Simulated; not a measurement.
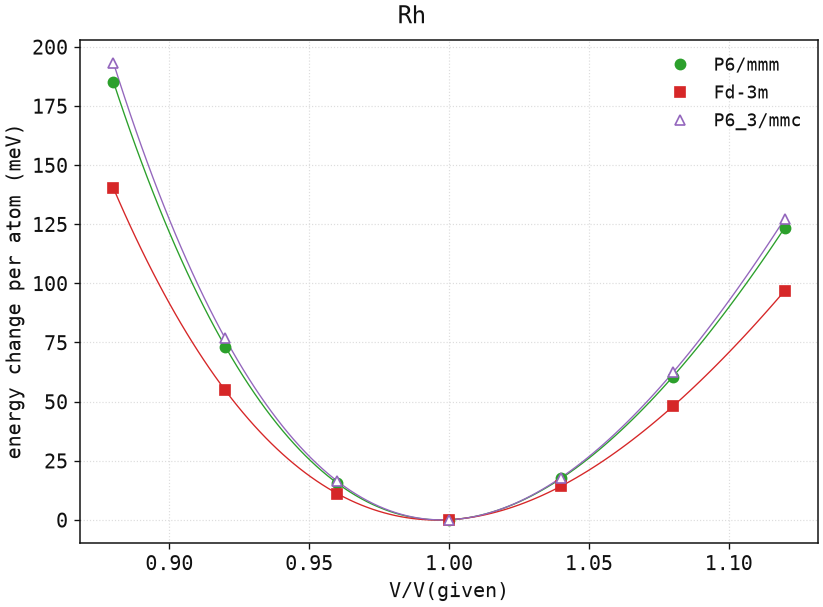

Caption: Energy change per atom against V/V(given), with one curve for each structure, for Rh. Each energy curve has its own zero, so the curves don't rank the structures.

Settings that differ: P6/mmm: k mesh 10×10×13; Fd-3m: k mesh 11×11×11; P6_3/mmc: k mesh 15×15×8; V(given) differs: P6/mmm 14.67 Å³/atom, Fd-3m 21.36 Å³/atom, P6_3/mmc 14.32 Å³/atom.

The fitted equilibrium volumes, smallest first, are P6_3/mmc 14.28, P6/mmm 14.63, Fd-3m 21.27 Å³/atom. The fitted bulk moduli, smallest first, are Fd-3m 120, P6/mmm 227, P6_3/mmc 241 GPa.

How it was computed, with an electronic-structure code: plane-wave DFT, scalar-relativistic PAW made under PBE with cores redone for the functional, no dispersion; the given relaxed cell is scaled uniformly, energy at zero smearing counts from the unscaled cell, pressure at the given Fermi-Dirac smearing is positive in compression. Level: revPBE, no spin polarisation.

- wave cutoff: 420 eV
- smearing width: 0.1 eV

Cost: 21 timed runs behind this (revPBE equation of state; inputs of 2 to 3 atoms) took 1 to 3.8 s of wall time each (median 1.7 s), on 2 threads of Arm Neoverse V2 or Intel Xeon 6975P-C (Granite Rapids), where recorded. Some hosts were shared, so the times are rough. The program was a development build.
